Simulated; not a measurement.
System: SnO, space group P6_3/mmc (No. 194) (cell built by us, not taken from a database).

Structure:
```
CELL_PARAMETERS angstrom
4.11489 0.00000 0.00000
-2.05744 3.56360 0.00000
0.00000 0.00000 5.12390
ATOMIC_POSITIONS crystal
Sn 0.33333 0.66667 0.25000
Sn 0.66667 0.33333 0.75000
O 0.66667 0.33333 0.25000
O 0.33333 0.66667 0.75000
```

How it was computed, with an electronic-structure code: Born effective charges by linear response at the zone centre, in units of the proton charge, Cartesian axes of the given cell; DFT, PBEsol, plane waves, PAW. Level: PBEsol, no spin polarisation.

- periodic directions: 3
- potentials: PAW
- wave cutoff: 420 eV
- k mesh: 6×6×4

Predict the mean Born effective charge of each atom. The cases: Sn 1; Sn 2; O 1; O 2.

All are equal in size, 2.87 e, and the charges add up to 0.00 e. Sn 1, Sn 2, O 1 and O 2 are equally anisotropic; for Sn 1: its diagonal components run from 2.41 to 3.80 e.

| atom | mean Born effective charge (e) | Born charge xx (e) | Born charge zz (e) |
| --- | --- | --- | --- |
| Sn 1 | 2.87 | 2.411 | 3.799 |
| Sn 2 | 2.87 | 2.411 | 3.799 |
| O 1 | −2.87 | −2.411 | −3.799 |
| O 2 | −2.87 | −2.411 | −3.799 |

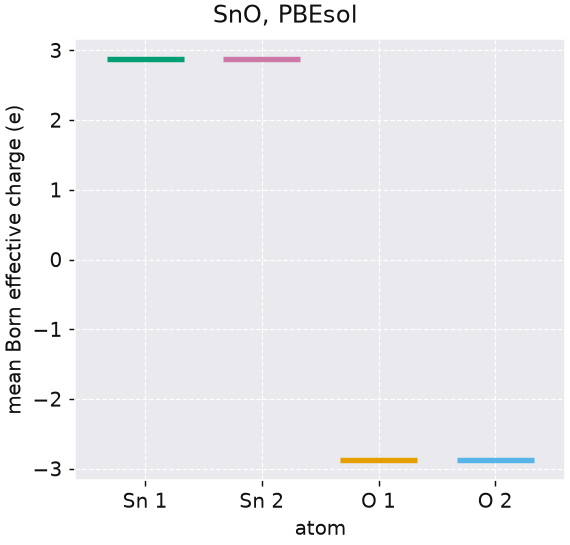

Caveats: field response not settled on the k mesh.

Cost: the PBEsol phonon run behind this took 2.8 min (wall time) on 2 threads (processor not recorded). The program was a development build.
